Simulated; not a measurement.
Geometry relaxation of Ca

System: Ca (slab, 3 atoms in the cell).
Method: DFT, PBE, all-electron LAPW, scalar-relativistic, no spin polarisation.

It belongs to a series of runs on one base structure; here: atoms relaxed, LAPW. Figures and captions count atoms from 1; the log counts them from 0 in places.

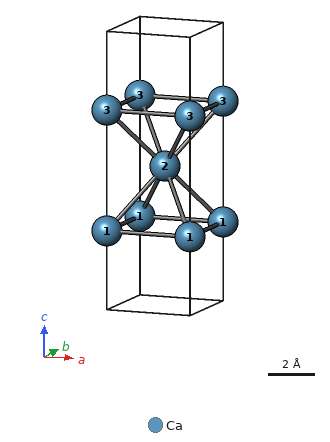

Figure 1. The starting structure (ball-and-stick view of the cell of the calculation, with the vacuum cut short, seen slightly off an axis; atoms are numbered from 1 in the order of the input). An atom can appear more than once, as a periodic image.

## The input
```yaml
crystal:
  lattice:
    - [3.9070577562, 0.0, 0.0]
    - [0.0, 3.9070577562, 0.0]
    - [0.0, 0.0, 25.5254]
  atoms:
    - { symbol: Ca, position: [0.0, 0.0, 0.3949623065] }
    - { symbol: Ca, position: [0.5, 0.5, 0.500000001] }
    - { symbol: Ca, position: [0.0, 0.0, 0.6050376925] }
kpoints:
  mp_grid: { grid: [9, 9, 1] }
scf:
  occupations: { method: fermi_dirac, width: 0.08 }
hamiltonian:
  xc: pbe
  pseudopotentials: { kind: all_electron, lapw: { basis_error: 0.001 } }
output:
  forces: true
  stress: true
  eigenvalues: true
relax:
  f_tol: 0.01
  max_steps: 12
efield:
  axis: 3
  amplitude: 0
  dipole_correction: true
```

Launch command:
```bash
dft run input.yaml --threads 1 --pin off --max-ram 3584MiB --backend cpu --events-out ev --progress --plain --runs-dir out
```

## Output
```
The last accepted step is kept in [file] (removed where the run ends without a failure and the disk answers)
LAPW: plane waves up to 4.929 Å⁻¹, error target 1.0e-3 eV per atom; small_component_spin mean_spin; Ca in spheres of 1.867 Å, 10 of its electrons in bands, Dirac shells [] (how accurate: hamiltonian.pseudopotentials.lapw.basis_error, Limitations)
Engine: dft, aarch64-unknown-linux-gnu
Pseudopotentials: kind: all_electron
Pseudopotential: Ca, LAPW, valence charge 10, lapw/all_electron/scalar/gaussian/Ca, Koelling and Harmon's equation, gaussian nucleus
Functional definition: PBE
  parameter kappa = 0.804
  parameter beta = 0.06672455060314922
  exchange = pbe_x(kappa = kappa, mu = beta*pi^2/3)
  correlation = pbe_c(beta = beta)
Crystal: 3 atoms, lattice volume = 389.648 Å³
Basis set: ecut = 92.56256959809127 eV, 765 PW (Γ), exchange–correlation at level 2
Bands: 19, of which v1, the nominal top of the filled ones, is band 15 counted from 1 (14 counted from 0)
Symmetry: 8 space group operations
k-points: 15 of 81
Non-local potential: Ca, projectors of the file, none
Initial density: superposition of atomic densities (neutral atoms: chi_scale 0, normalization atom)
Initial wavefunctions: plane waves of lowest kinetic energy (no species holds an atomic orbital)
Functional: x = pbe(κ = 0.804, μ = 0.2195149727645171), c = pbe(β = 0.06672455060314922)
iter 1 solved again at ethr=2.04e-2 eV; its pass at ethr=1.00e-1 eV (dr2=6.13e0 eV) is discarded
SCF iter   1: F=—  HF=-55543.435807 eV  |F-HF|=—  |Δ(HF+E_count)|=         —  Δρ=8.40e-3  dr2=6.31e0  ethr=2.04e-2  p=-0.000 e·Å  D=-6.70e-15 V/Å  ΔV_dip=0.00 eV  dr2_dipole=9.87e-15  V_vac-E_F(+/−)=5.00/5.00 eV  ⟨swp⟩=2.0  Hψ=4013  notcnv=0
efield: sawtooth ramp at fractional position 0.9500 (placed from the atoms, in the widest stretch of the axis that holds none; the zero of the levels goes with the place), width 0.1000; the density the first Hamiltonian is built on has a dipole p = 0.000 e·Å; the dipole correction subtracts the counter field D = 1.44e-14 V/Å, which shifts the + side's vacuum level by -0.00 eV against the − side's; the planar-averaged density in the ramp window peaks in size at 1.2e-7 e/Å³
automatic band count: the SCF goes on with 23 bands, as 19 were too few: the levels above may hold too much charge
preconditioner: auto → LDOS  [metal: Δε(μ)=0.076 eV  Ē_g=2.793 eV  σ=0.080 eV  W_gap=0.23  n_scr=42 (ndim 8)  ℏωp=4.6 eV  f_vac=0.577  D(μ)=3.76/eV (n_scr^D=10)  β→1.0]
SCF iter   2: F=—  HF=-55543.137094 eV  |F-HF|=—  |Δ(HF+E_count)|=   2.99e-1  Δρ=9.53e-3  dr2=6.87e0  ethr=2.04e-2  p=0.000 e·Å  D=1.53e-9 V/Å  ΔV_dip=-0.00 eV  dr2_dipole=1.46e-16  V_vac-E_F(+/−)=1.50/1.50 eV  ⟨swp⟩=5.2  Hψ=1395  notcnv=0
iter 3 solved again at ethr=1.12e-4 eV; its pass at ethr=2.04e-2 eV (dr2=3.37e-2 eV) is discarded
SCF iter   3: F=—  HF=-55542.565639 eV  |F-HF|=—  |Δ(HF+E_count)|=   5.71e-1  Δρ=1.96e-3  dr2=3.34e-2  ethr=1.12e-4  p=-0.000 e·Å  D=-2.22e-8 V/Å  ΔV_dip=0.00 eV  dr2_dipole=1.43e-8  V_vac-E_F(+/−)=2.82/2.82 eV  ⟨swp⟩=4.3  Hψ=2044  notcnv=0
SCF iter   4: F=—  HF=-55542.572307 eV  |F-HF|=—  |Δ(HF+E_count)|=         —  Δρ=6.15e-4  dr2=7.03e-3  ethr=1.11e-4  p=-0.000 e·Å  D=-2.03e-5 V/Å  ΔV_dip=0.00 eV  dr2_dipole=1.21e-8  V_vac-E_F(+/−)=2.67/2.67 eV  ⟨swp⟩=3.0  Hψ=1168  notcnv=0
the basis was enlarged: its passes take 483.4 KiB over the memory plan, 1 of 1 planned eigensolver slots
SCF iter   5: F=—  HF=-55542.572974 eV  |F-HF|=—  |Δ(HF+E_count)|=   6.67e-4  Δρ=2.61e-4  dr2=6.97e-4  ethr=2.34e-5  p=-0.000 e·Å  D=-9.23e-6 V/Å  ΔV_dip=0.00 eV  dr2_dipole=2.09e-8  V_vac-E_F(+/−)=2.73/2.73 eV  ⟨swp⟩=2.9  Hψ=1126  notcnv=0
SCF iter   6: F=—  HF=-55542.573087 eV  |F-HF|=—  |Δ(HF+E_count)|=   1.13e-4  Δρ=9.94e-5  dr2=8.36e-5  ethr=2.32e-6  p=-0.000 e·Å  D=-1.75e-5 V/Å  ΔV_dip=0.00 eV  dr2_dipole=1.25e-10  V_vac-E_F(+/−)=2.73/2.73 eV  ⟨swp⟩=3.0  Hψ=1144  notcnv=0
SCF iter   7: F=—  HF=-55542.573190 eV  |F-HF|=—  |Δ(HF+E_count)|=   1.03e-4  Δρ=1.61e-5  dr2=3.17e-6  ethr=2.79e-7  p=-0.000 e·Å  D=-8.06e-7 V/Å  ΔV_dip=0.00 eV  dr2_dipole=6.70e-9  V_vac-E_F(+/−)=2.74/2.74 eV  ⟨swp⟩=3.4  Hψ=1201  notcnv=0
SCF iter   8: F=-55542.573193 eV  HF=-55542.573194 eV  |F-HF|=1.17e-6  |Δ(HF+E_count)|=   4.41e-6  Δρ=6.60e-6  dr2=2.24e-6  ethr=1.06e-8  p=-0.000 e·Å  D=-7.46e-6 V/Å  ΔV_dip=0.00 eV  dr2_dipole=6.60e-9  V_vac-E_F(+/−)=2.75/2.75 eV  ⟨swp⟩=3.4  Hψ=1177  notcnv=0
SCF 1 converged in 8 iterations: F = -55542.573193 eV  dr2 = 2.24e-6
relax step   1: F+E_penalty+E_count = -55542.57319295 eV  Δ(F+E_penalty+E_count) = +0.000e0 eV  max|allowed force component| = 2.337e-3 eV/Å  Δτ_max = 0.0000 Å  (8 SCF iters, dr2 threshold 2.50e-6 eV, accepted)
Bands: 23, of which v1, the nominal top of the filled ones, is band 15 counted from 1 (14 counted from 0)
Initial density: handed on by an earlier stage of this run
Initial wavefunctions: those handed on with the density
iter 1 solved again at ethr=7.47e-9 eV; its pass at ethr=1.00e-1 eV (dr2=2.24e-6 eV) is discarded
SCF iter   1: F=—  HF=-55542.573194 eV  |F-HF|=—  |Δ(HF+E_count)|=         —  Δρ=6.50e-6  dr2=2.24e-6  ethr=7.47e-9  p=-0.000 e·Å  D=-7.46e-6 V/Å  ΔV_dip=0.00 eV  dr2_dipole=6.60e-9  V_vac-E_F(+/−)=2.75/2.75 eV  ⟨swp⟩=2.0  Hψ=1526  notcnv=0
efield: sawtooth ramp at fractional position 0.9500 (handed on by an earlier solve), width 0.1000; the density the first Hamiltonian is built on has a dipole p = -0.000 e·Å; the dipole correction subtracts the counter field D = -7.46e-6 V/Å, which shifts the + side's vacuum level by +0.00 eV against the − side's; the planar-averaged density in the ramp window peaks in size at 1.3e-7 e/Å³
preconditioner: auto → LDOS  [metal: Δε(μ)=0.021 eV  Ē_g=2.551 eV  σ=0.080 eV  W_gap=0.07  n_scr=42 (ndim 8)  ℏωp=4.6 eV  f_vac=0.589  D(μ)=3.94/eV (n_scr^D=10)  β→1.0]
SCF iter   2: F=—  HF=-55542.573194 eV  |F-HF|=—  |Δ(HF+E_count)|=   8.55e-8  Δρ=3.66e-6  dr2=3.22e-7  ethr=7.46e-9  p=0.000 e·Å  D=5.59e-6 V/Å  ΔV_dip=-0.00 eV  dr2_dipole=1.06e-8  V_vac-E_F(+/−)=2.75/2.75 eV  ⟨swp⟩=3.1  Hψ=1193  notcnv=0
SCF iter   3: F=-55542.573194 eV  HF=-55542.573194 eV  |F-HF|=1.94e-9  |Δ(HF+E_count)|=   1.00e-7  Δρ=1.53e-6  dr2=5.95e-8  ethr=1.07e-9  p=-0.000 e·Å  D=-4.31e-6 V/Å  ΔV_dip=0.00 eV  dr2_dipole=3.86e-9  V_vac-E_F(+/−)=2.75/2.75 eV  ⟨swp⟩=3.0  Hψ=1139  notcnv=0
SCF 2 converged in 3 iterations: F = -55542.573194 eV  dr2 = 5.95e-8
relax step   2: F+E_penalty+E_count = -55542.57319440 eV  Δ(F+E_penalty+E_count) = -1.444e-6 eV  max|allowed force component| = 1.552e-3 eV/Å  Δτ_max = 0.0000 Å  (3 SCF iters, accepted)
```

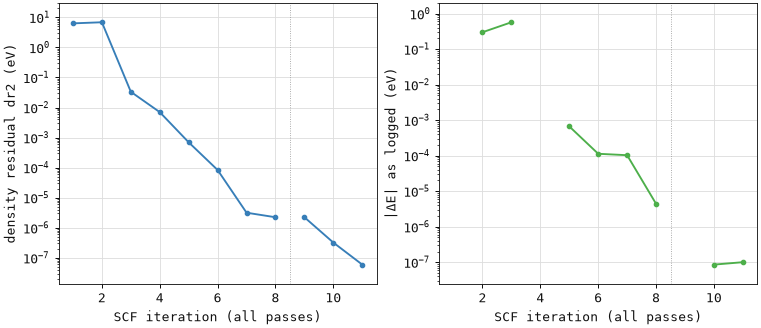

Figure 2. Convergence of the self-consistent field: density residual dr2 and size of the energy change against the SCF iteration. The dotted lines part the SCF passes of the relaxation: geometry steps, rejected trials and re-solves on a re-selected basis. The passes take 8 and 3 iterations.

```
SCF converged after 3 iterations
Free energy (F): -55542.573194 eV
Harris-Foulkes:  -55542.573194 eV  (|F-HF|=1.94e-9)
Internal energy: -55542.492286 eV  (E = F + TS)
E sigma→0 (E₀):  -55542.532740 eV
Entropy (-TS):   -0.080908 eV (-26.969 meV/atom)
Fermi energy:    -0.046173 eV
Dipole field:    D = -0.000004 V/Å  (p = -0.000009 e·Å, saw-weighted, corrected)
Work function:   Φ+ = 2.7475 eV   Φ− = 2.7474 eV
Levels:          The Fermi level and band energies are counted from a zero that moves with the ramp; work functions are not
--- Per-component energies (eV) ---
  E_band       = -682.601940
  E_kinetic    = 55974.652212
  E_xc         = -2948.019534
  E_efield     = 0.000000  (sawtooth field / dipole correction)
  E_electrostatic = -108569.124964  (all electrons and nuclei)
  E_smearing   = -0.080908  (= −TS)
  E_closure    = 0.000000  (closes the sum)
  E_atoms      = -55537.681762  (free atoms, spherical and without spin; not in F)
  Σ components = -55542.573194   (vs F -55542.573194, Δ=0.00e0)
  Basis errors (estimates in eV, not in F): energy 4.5e-4 per atom: plane waves 4.2e-4 (2.5e-4 summed), levels above the bands 5.1e-14, relativity 6.1e-9, radial functions 3.1e-5, core shells 5.0e-10; eigenvalues (radial functions only) 1.8e-7; not estimated: angular momenta, meshes, grids; target (lapw.basis_error) 1.0e-3; muffin-tin radii Ca 1.867 Å
--- Forces (eV/Å), atoms counted from 1 ---
  atom   1  Ca    -0.00000000     0.00000000    -0.00152745
  atom   2  Ca     0.00000000    -0.00000000     0.00006265
  atom   3  Ca     0.00000000    -0.00000000     0.00153855
  max |Σ_I F_I| component: 7.37e-5 eV/Å
--- Stress (GPa, compression-positive) ---
       -0.210863      -0.000000      -0.000000
       -0.000000      -0.210863      -0.000000
       -0.000000      -0.000000       0.003994
  P = ⅓ Tr σ = -0.1392 GPa (-1.392 kbar)
--- Band table (eV; the first three rows and the last of 15) ---
  k-point 0: bands = ["-42.6224", "-42.6223", "-41.8883", "-23.6479", "-23.6457", "-23.5366", "-23.5366", "-23.5359", "-23.5359", "-22.8880", "-22.8390", "-22.8390", "-3.7668", "-2.7477", "-1.3329", "0.3421", "0.5395", "0.5472", "0.9557", "1.7724", "1.9388", "2.2641", "2.2641"]
  k-point 1: bands = ["-42.6219", "-42.6218", "-41.8878", "-23.6468", "-23.6452", "-23.5448", "-23.5446", "-23.5358", "-23.5353", "-22.8871", "-22.8476", "-22.8384", "-3.6289", "-2.6167", "-1.2128", "0.3955", "0.5247", "0.6227", "0.9494", "1.7349", "1.8938", "2.1714", "2.2878"]
  k-point 2: bands = ["-42.6205", "-42.6205", "-41.8865", "-23.6438", "-23.6438", "-23.5665", "-23.5657", "-23.5339", "-23.5335", "-22.8849", "-22.8691", "-22.8367", "-3.2273", "-2.2398", "-0.8740", "0.3626", "0.5235", "0.8307", "0.8466", "1.6966", "1.7923", "2.0149", "2.3140"]
  k-point 14: bands = ["-42.6138", "-42.6138", "-41.8796", "-23.6325", "-23.6316", "-23.5986", "-23.5986", "-23.5974", "-23.5971", "-22.9022", "-22.9021", "-22.8765", "-0.5046", "-0.2419", "0.0255", "0.4731", "0.4936", "0.5922", "0.6604", "1.5971", "1.7579", "1.8259", "1.8632"]
--- Relaxed structure (2 steps of the walk, 2 accepted, 0 SCFs on fresh bases) ---
  F+E_penalty+E_count = -55542.57319440 eV   max|allowed force component| = 1.552e-3 eV/Å
  atoms:
    - { symbol: Ca, position: [0.0, 0.0, 0.3949623065000001] }
    - { symbol: Ca, position: [0.49999999999999994, 0.49999999999999994, 0.500000001] }
    - { symbol: Ca, position: [0.0, 0.0, 0.6050376925000001] }
```

## Trajectory as extended XYZ (Å, eV, eV/Å), 2 frames, from step=1 to step=2
```
3
Lattice="3.9071 0.0000 0.0000 0.0000 3.9071 0.0000 0.0000 0.0000 25.5254" Properties=species:S:1:pos:R:3:forces:R:3 step=1 energy=-55542.57319
Ca    0.0000    0.0000   10.0816    0.0000   0.0000  -0.0023
Ca    1.9535    1.9535   12.7627    0.0000   0.0000   0.0001
Ca    0.0000    0.0000   15.4438    0.0000   0.0000   0.0023
3
Lattice="3.9071 0.0000 0.0000 0.0000 3.9071 0.0000 0.0000 0.0000 25.5254" Properties=species:S:1:pos:R:3:forces:R:3 step=2 energy=-55542.57319
Ca    0.0000    0.0000   10.0816    0.0000   0.0000  -0.0015
Ca    1.9535    1.9535   12.7627    0.0000   0.0000   0.0001
Ca    0.0000    0.0000   15.4438    0.0000   0.0000   0.0015
```

## Summary

```csv
quantity,value
outcome,converged
electrons in bands,30
free energy,−55542.5732 eV
Fermi energy,−0.046 eV
final volume,389.65 Å³
largest force (length of the vector) at the end,0.002 eV/Å
hardware,"1 thread of Arm Neoverse V1, 24 GiB of memory available, shared host"
wall time,27 s
peak memory,0.29 GiB
```
